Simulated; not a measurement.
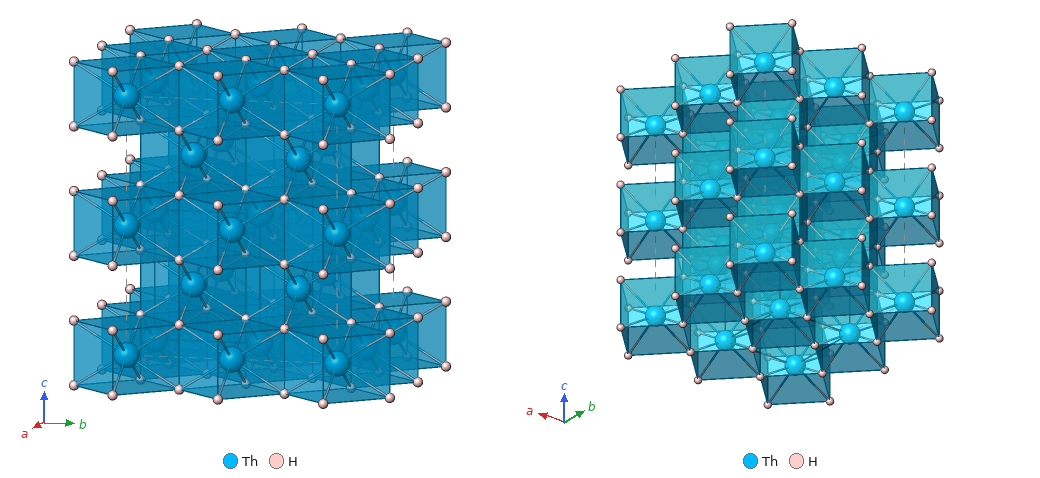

Polyhedra are drawn about Th (bonds: H–Th below 2.7 Å); other atoms are plain spheres. Two views of the same piece.

ThH2 (space group I4/mmm, No. 139): the geometry relaxed at fixed volume with the program, DFT PBE, scalar-relativistic, plane waves, PAW.

Sharing among the drawn polyhedra:

| site | polyhedron | corner-sharing neighbours | edge-sharing | face-sharing | bond (Å) |
| --- | --- | --- | --- | --- | --- |
| Th | ThH8 cube | 0 | 12 | 0 | 2.38 |

They form a three-dimensional framework of edge-sharing cubes.

The PBE fixed-volume relaxation behind this (3 atoms in its input) took 0.8 s on 8 threads of Arm Neoverse V2. The host was shared with other jobs. The program was a development build.
